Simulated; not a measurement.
# Run report: LaCoO₃, geometry relaxation (part 1 of 2)

- system: LaCoO₃ (Pm-3m, 5 atoms in the cell)
- method: DFT PBE+U, scalar-relativistic, plane waves, PAW, Ueff = 7 eV on Co d, no spin polarisation

The structure was built on a prototype by a generator; it need not be a known phase.

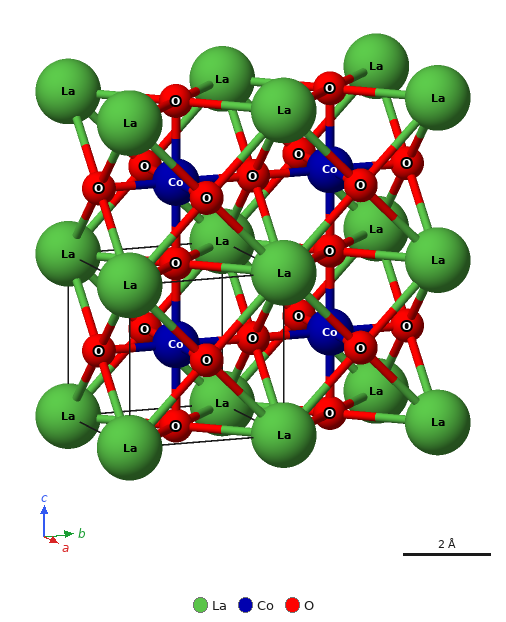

Fig. 1: The structure as given in the input (ball-and-stick view of the cell of the calculation, repeated 1 × 2 × 2, seen slightly off an axis). An atom can appear more than once, as a periodic image.

Input file:
```yaml
crystal:
  lattice:
    - [3.83269186, 0.0, 0.0]
    - [0.0, 3.83269186, 0.0]
    - [0.0, 0.0, 3.83269186]
  atoms:
    - { symbol: La, position: [0.0, 0.0, 0.0] }
    - { symbol: Co, position: [0.5, 0.5, 0.5] }
    - { symbol: O, position: [0.0, 0.5, 0.5] }
    - { symbol: O, position: [0.5, 0.5, 0.0] }
    - { symbol: O, position: [0.5, 0.0, 0.5] }
basis:
  ecutwfc: 420
kpoints:
  mp_grid: { grid: [6, 6, 6] }
hamiltonian:
  xc: pbe
  hubbard: { sites: [{ species: Co, l: d, u_eff: 7.0 }] }
scf:
  occupations: { method: gaussian, width: 0.02 }
output:
  forces: true
  stress: true
  eigenvalues: true
  write_density: true
  write_potential: true
  elf: true
  volumetric_format: npy
relax:
  adjacent_minimum: "off"
  f_tol: 0.005
  max_steps: 80
  cell: { stress_tol: 0.05 }
```

Machine: 8 threads of Intel Xeon (Granite Rapids), 32 GiB of memory available, shared host.

Run as:
```bash
dft run input.yaml --threads 8 --pin off --max-ram 14336MiB --backend cpu --events-out ev --progress --plain --runs-dir out
```

The program's output:
```
La: projections on atomic orbitals take those of the free atom [Kr 4d10] 4f0 5s2 5p6 5d1 6s2, of charge +0.00 (hamiltonian.pseudopotentials.projection_atoms); the dataset's partial waves leave at most 1.9e-5 of an orbital's norm unspanned inside its sphere
Co: projections on atomic orbitals take those of the free atom [Ne] 3s2 3p6 3d7 4s2, of charge +0.00 (hamiltonian.pseudopotentials.projection_atoms); the dataset's partial waves leave at most 1.4e-6 of an orbital's norm unspanned inside its sphere
O: projections on atomic orbitals take those of the free atom [He] 2s2 2p4, of charge +0.00 (hamiltonian.pseudopotentials.projection_atoms); the dataset's partial waves leave at most 1.9e-8 of an orbital's norm unspanned inside its sphere
Engine: dft, x86_64-unknown-linux-gnu
Pseudopotentials: kind: paw
Pseudopotential: La, paw, valence charge 11, recommended cutoff 420 eV (normal), La.paw
Pseudopotential: Co, paw, valence charge 17, recommended cutoff 420 eV (normal), Co.paw
Pseudopotential: O, paw, valence charge 6, recommended cutoff 420 eV (normal), O.paw
Functional definition: PBE
  parameter kappa = 0.804
  parameter beta = 0.06672455060314922
  exchange = pbe_x(kappa = kappa, mu = beta*pi^2/3)
  correlation = pbe_c(beta = beta)
Crystal: 5 atoms, lattice volume = 56.300 Å³
Basis set: ecut = 420 eV, 1141 PW (Γ), exchange–correlation on 54×54×54 points (8 copies of the dense FFT grid, shifted against one another)
Bands: 28, of which v1, the nominal top of the filled ones, is band 23 counted from 1 (22 counted from 0)
Symmetry: 48 space group operations
Space group: Pm-3m (ITA 221), of the structure as read, at distance tolerance 3.8e-5 Å
k-points: 20 of 216
Non-local potential: La, projectors of the file, l = 0: 3, l = 1: 2, l = 2: 2, l = 3: 3
Non-local potential: Co, projectors of the file, l = 0: 3, l = 1: 2, l = 2: 3, l = 3: 1
Non-local potential: O, projectors of the file, l = 0: 2, l = 1: 2, l = 2: 1
PAW form: soft (Blöchl's): semilocal exchange-correlation on the pseudo side does not see the compensation charge
PAW one-centre angular grid: La, 590 points (default); XC on 64 Gauss nodes
PAW one-centre angular grid: Co, 590 points (default); XC on 64 Gauss nodes
PAW one-centre angular grid: O, 110 points (default); XC on 64 Gauss nodes
Initial density: superposition of atomic densities (chi_scale 0.1, normalization cell, long waves kept (reshape's long-wave potential 0.00 eV rms))
Initial wavefunctions: pseudopotential atomic-orbital guess
Functional: x = pbe(κ = 0.804, μ = 0.2195149727645171), c = pbe(β = 0.06672455060314922)
SCF iter   1: F=—  HF=-13078.508095 eV  |F-HF|=—  |Δ(HF+E_count)|=         —  Δρ=3.00e-1  dr2=3.95e1  ethr=3.10e-3  ⟨swp⟩=3.8  Hψ=2136  notcnv=0
preconditioner: auto → Resta (q_TF=auto, 2.638 Å⁻¹)  ε∞=10.7  [insulator: Δε(μ)=0.057 eV  Ē_g=9.519 eV  σ=0.020 eV  W_gap=0.93  n_scr=18 (ndim 8)  ℏωp=29.7 eV  f_vac=0.000  D(μ)=1.63/eV (n_scr^D=6)  ε∞_Penn≈10.7]
SCF iter   2: F=—  HF=-13085.061566 eV  |F-HF|=—  |Δ(HF+E_count)|=    6.55e0  Δρ=5.49e-1  dr2=1.28e2  ethr=3.10e-3  ⟨swp⟩=5.9  Hψ=2296  notcnv=0  defer=16  recentre
preconditioner: auto → Kerker (q_TF=auto, 2.638 Å⁻¹)  [metal: Δε(μ)=0.014 eV  Ē_g=10.640 eV  σ=0.020 eV  W_gap=0.38  n_scr=18 (ndim 8)  ℏωp=29.7 eV  f_vac=0.000  D(μ)=17.89/eV (n_scr^D=436)]
SCF iter   3: F=—  HF=-13076.278304 eV  |F-HF|=—  |Δ(HF+E_count)|=    8.78e0  Δρ=7.00e-2  dr2=6.83e-1  ethr=3.10e-3  ⟨swp⟩=4.2  Hψ=1648  notcnv=0  defer=7
SCF iter   4: F=—  HF=-13077.690366 eV  |F-HF|=—  |Δ(HF+E_count)|=    1.41e0  Δρ=5.69e-2  dr2=6.81e-1  ethr=1.48e-3  ⟨swp⟩=3.0  Hψ=994  notcnv=0  defer=16
SCF iter   5: F=—  HF=-13078.593188 eV  |F-HF|=—  |Δ(HF+E_count)|=   9.03e-1  Δρ=3.56e-2  dr2=5.26e-1  ethr=1.48e-3  ⟨swp⟩=4.2  Hψ=1175  notcnv=0  defer=21
SCF iter   6: F=—  HF=-13078.641013 eV  |F-HF|=—  |Δ(HF+E_count)|=   4.78e-2  Δρ=1.54e-2  dr2=2.22e-1  ethr=1.14e-3  ⟨swp⟩=2.9  Hψ=972  notcnv=0  defer=20
SCF iter   7: F=—  HF=-13078.607974 eV  |F-HF|=—  |Δ(HF+E_count)|=   3.30e-2  Δρ=1.19e-2  dr2=1.14e-1  ethr=4.83e-4  ⟨swp⟩=2.6  Hψ=838  notcnv=0  defer=20
SCF iter   8: F=—  HF=-13078.591987 eV  |F-HF|=—  |Δ(HF+E_count)|=   1.60e-2  Δρ=5.47e-3  dr2=2.20e-2  ethr=2.49e-4  ⟨swp⟩=4.3  Hψ=1186  notcnv=0  defer=18
SCF iter   9: F=—  HF=-13078.588832 eV  |F-HF|=—  |Δ(HF+E_count)|=   3.15e-3  Δρ=1.80e-3  dr2=2.64e-3  ethr=4.78e-5  ⟨swp⟩=4.5  Hψ=1100  notcnv=0  defer=19
SCF iter  10: F=—  HF=-13078.588132 eV  |F-HF|=—  |Δ(HF+E_count)|=   7.00e-4  Δρ=1.68e-4  dr2=7.43e-6  ethr=5.74e-6  ⟨swp⟩=3.2  Hψ=1136  notcnv=0  defer=19
SCF iter  11: F=—  HF=-13078.588125 eV  |F-HF|=—  |Δ(HF+E_count)|=   7.74e-6  Δρ=4.57e-5  dr2=5.96e-7  ethr=1.61e-8  ⟨swp⟩=2.3  Hψ=1024  notcnv=0  defer=19
SCF iter  12: F=—  HF=-13078.588125 eV  |F-HF|=—  |Δ(HF+E_count)|=   3.70e-7  Δρ=1.96e-5  dr2=1.39e-7  ethr=2.17e-10  ⟨swp⟩=15.6  Hψ=4749  notcnv=0
SCF iter  13: F=-13078.588125 eV  HF=-13078.588125 eV  |F-HF|=6.79e-9  |Δ(HF+E_count)|=   6.76e-9  Δρ=5.22e-6  dr2=1.23e-8  ethr=2.17e-10  ⟨swp⟩=8.4  Hψ=3680  notcnv=0
SCF 1 converged in 13 iterations: F = -13078.588125 eV  dr2 = 1.23e-8
  greatest PAW one-centre occupation: 1.000 electrons in one spin orbital (limit 2), on the Co atom at site 1 (counted from 0), in its partial waves of l = 0
relax step   1: F+E_penalty+E_count = -13078.58812499 eV  Δ(F+E_penalty+E_count) = +0.000e0 eV  max|allowed force component| = 5.093e-29 eV/Å  Δτ_max = 0.0000 Å  P = -1.114 GPa  Ω = 56.300 Å³  (13 SCF iters, dr2 threshold 1.00e-7 eV, accepted)
Crystal: 5 atoms, lattice volume = 56.039 Å³
Basis set: ecut = 420 eV, 1045 PW (Γ), exchange–correlation on 54×54×54 points (8 copies of the dense FFT grid, shifted against one another)
Initial density: handed on by an earlier stage of this run
Initial wavefunctions: those handed on with the density
iter 1 solved again at ethr=2.52e-7 eV; its pass at ethr=3.10e-3 eV (dr2=1.16e-4 eV) is discarded
SCF iter   1: F=—  HF=-13078.590346 eV  |F-HF|=—  |Δ(HF+E_count)|=         —  Δρ=6.07e-4  dr2=1.15e-4  ethr=2.52e-7  ⟨swp⟩=2.9  Hψ=3397  notcnv=0
preconditioner: auto → Resta (q_TF=auto, 2.640 Å⁻¹)  ε∞=7.4  [insulator: Δε(μ)=1.358 eV  Ē_g=12.115 eV  σ=0.020 eV  W_gap=1.00  n_scr=18 (ndim 8)  ℏωp=30.6 eV  f_vac=0.000  D(μ)=0.00/eV (n_scr^D=0)  ε∞_Penn≈7.4]
SCF iter   2: F=—  HF=-13078.590341 eV  |F-HF|=—  |Δ(HF+E_count)|=   5.05e-6  Δρ=3.94e-4  dr2=5.68e-5  ethr=2.49e-7  ⟨swp⟩=2.0  Hψ=893  notcnv=0
SCF iter   3: F=—  HF=-13078.590335 eV  |F-HF|=—  |Δ(HF+E_count)|=   5.82e-6  Δρ=1.41e-4  dr2=4.97e-6  ethr=1.23e-7  ⟨swp⟩=2.1  Hψ=785  notcnv=0
SCF iter   4: F=—  HF=-13078.590339 eV  |F-HF|=—  |Δ(HF+E_count)|=   3.20e-6  Δρ=7.89e-5  dr2=2.46e-6  ethr=1.08e-8  ⟨swp⟩=2.0  Hψ=981  notcnv=0
SCF iter   5: F=-13078.590339 eV  HF=-13078.590339 eV  |F-HF|=1.61e-8  |Δ(HF+E_count)|=   3.34e-8  Δρ=1.37e-5  dr2=7.50e-8  ethr=1.09e-9  ⟨swp⟩=8.4  Hψ=4077  notcnv=0
SCF 2 converged in 5 iterations: F = -13078.590339 eV  dr2 = 7.50e-8
relax step   2: F+E_penalty+E_count = -13078.59033868 eV  Δ(F+E_penalty+E_count) = -2.214e-3 eV  max|allowed force component| = 6.805e-29 eV/Å  Δτ_max = 0.0000 Å  P = -0.185 GPa  Ω = 56.039 Å³  energy of the carried Pulay correction = +1.149e-3 eV  (5 SCF iters, dr2 threshold 5.00e-7 eV, accepted)
Crystal: 5 atoms, lattice volume = 55.987 Å³
iter 1 solved again at ethr=9.04e-9 eV; its pass at ethr=3.10e-3 eV (dr2=4.16e-6 eV) is discarded
SCF iter   1: F=—  HF=-13078.590597 eV  |F-HF|=—  |Δ(HF+E_count)|=         —  Δρ=1.15e-4  dr2=4.04e-6  ethr=9.04e-9  ⟨swp⟩=2.9  Hψ=3361  notcnv=0
preconditioner: auto → Resta (q_TF=auto, 2.640 Å⁻¹)  ε∞=7.4  [insulator: Δε(μ)=1.354 eV  Ē_g=12.120 eV  σ=0.020 eV  W_gap=1.00  n_scr=18 (ndim 8)  ℏωp=30.6 eV  f_vac=0.000  D(μ)=0.00/eV (n_scr^D=0)  ε∞_Penn≈7.4]
SCF iter   2: F=—  HF=-13078.590597 eV  |F-HF|=—  |Δ(HF+E_count)|=   9.54e-8  Δρ=6.89e-5  dr2=1.89e-6  ethr=8.78e-9  ⟨swp⟩=2.0  Hψ=893  notcnv=0
SCF iter   3: F=—  HF=-13078.590596 eV  |F-HF|=—  |Δ(HF+E_count)|=   1.70e-7  Δρ=2.94e-5  dr2=2.47e-7  ethr=4.11e-9  ⟨swp⟩=2.1  Hψ=785  notcnv=0
SCF iter   4: F=-13078.590596 eV  HF=-13078.590596 eV  |F-HF|=1.20e-8  |Δ(HF+E_count)|=   1.26e-7  Δρ=1.24e-5  dr2=6.29e-8  ethr=1.86e-10  ⟨swp⟩=10.1  Hψ=3882  notcnv=0
SCF 3 converged in 4 iterations: F = -13078.590596 eV  dr2 = 6.29e-8
relax step   3: F+E_penalty+E_count = -13078.59059646 eV  Δ(F+E_penalty+E_count) = -2.578e-4 eV  max|allowed force component| = 2.657e-29 eV/Å  Δτ_max = 0.0000 Å  P = +0.001 GPa  Ω = 55.987 Å³  energy of the carried Pulay correction = +1.377e-3 eV  (4 SCF iters, dr2 threshold 8.54e-8 eV, accepted)
Initial wavefunctions: pseudopotential atomic-orbital guess (no wavefunctions were taken with the density)
iter 1 solved again at ethr=1.46e-8 eV; its pass at ethr=3.10e-3 eV (dr2=6.71e-6 eV) is discarded
SCF iter   1: F=—  HF=-13078.589381 eV  |F-HF|=—  |Δ(HF+E_count)|=         —  Δρ=5.06e-5  dr2=3.04e-7  ethr=1.46e-8  ⟨swp⟩=4.2  Hψ=4146  notcnv=0
preconditioner: auto → Resta (q_TF=auto, 2.640 Å⁻¹)  ε∞=7.4  [insulator: Δε(μ)=1.352 eV  Ē_g=12.119 eV  σ=0.020 eV  W_gap=1.00  n_scr=18 (ndim 8)  ℏωp=30.6 eV  f_vac=0.000  D(μ)=0.00/eV (n_scr^D=0)  ε∞_Penn≈7.4]
SCF iter   2: F=—  HF=-13078.589397 eV  |F-HF|=—  |Δ(HF+E_count)|=   1.67e-5  Δρ=2.34e-5  dr2=8.78e-8  ethr=6.60e-10  ⟨swp⟩=2.0  Hψ=940  notcnv=0
SCF iter   3: F=—  HF=-13078.589397 eV  |F-HF|=—  |Δ(HF+E_count)|=   5.08e-8  Δρ=1.74e-5  dr2=6.73e-8  ethr=1.91e-10  ⟨swp⟩=2.0  Hψ=864  notcnv=0
SCF iter   4: F=—  HF=-13078.589397 eV  |F-HF|=—  |Δ(HF+E_count)|=   1.13e-8  Δρ=4.40e-6  dr2=4.69e-9  ethr=1.46e-10  ⟨swp⟩=2.0  Hψ=846  notcnv=0
SCF iter   5: F=—  HF=-13078.589397 eV  |F-HF|=—  |Δ(HF+E_count)|=  2.46e-10  Δρ=1.59e-6  dr2=7.17e-10  ethr=1.02e-11  ⟨swp⟩=2.0  Hψ=855  notcnv=0
SCF iter   6: F=—  HF=-13078.589397 eV  |F-HF|=—  |Δ(HF+E_count)|=  4.53e-10  Δρ=7.01e-7  dr2=2.00e-10  ethr=1.56e-12  ⟨swp⟩=2.0  Hψ=997  notcnv=0
SCF iter   7: F=-13078.589397 eV  HF=-13078.589397 eV  |F-HF|=1.27e-11  |Δ(HF+E_count)|=  5.46e-12  Δρ=2.27e-7  dr2=1.77e-11  ethr=1.00e-12  ⟨swp⟩=5.9  Hψ=2983  notcnv=0
SCF 4 converged in 7 iterations: F = -13078.589397 eV  dr2 = 1.77e-11
relax step   4: F+E_penalty+E_count = -13078.58939729 eV  Δ(F+E_penalty+E_count) = +1.199e-3 eV  max|allowed force component| = 1.371e-29 eV/Å  Δτ_max = 0.0000 Å  P = -0.041 GPa  Ω = 55.987 Å³  stress off target by 4.15e-2 GPa  SCF on the basis re-selected at this cell (its energy is not comparable with the rows above)  (7 SCF iters)
```

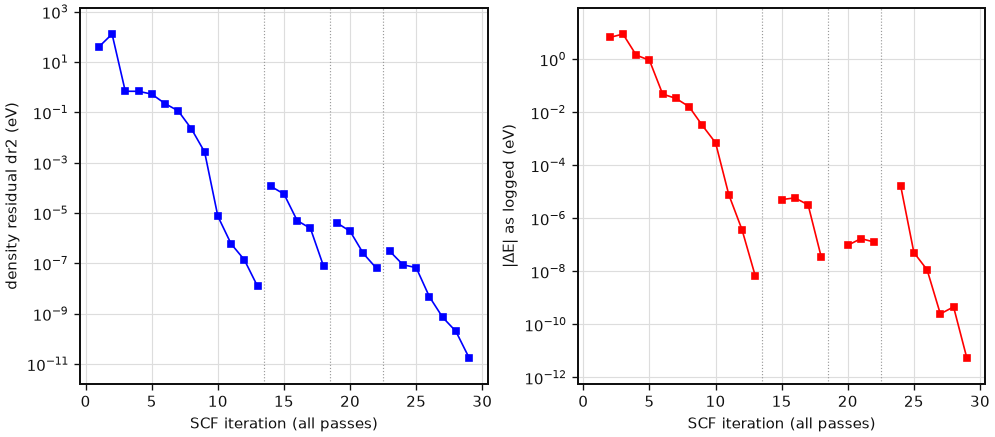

Fig. 2: Convergence of the self-consistent field: density residual dr2 and size of the energy change against the SCF iteration. The dotted lines part the SCF passes of the relaxation: geometry steps, rejected trials and re-solves on a re-selected basis. The passes take 13, 5, 4 and 7 iterations.

The PBE+U cell relaxation behind this (5 atoms in its input) took 2.5 s (wall time) on 8 threads of Intel Xeon 6975P-C (Granite Rapids). The machine was shared, so the time is rough. The program was a development build.
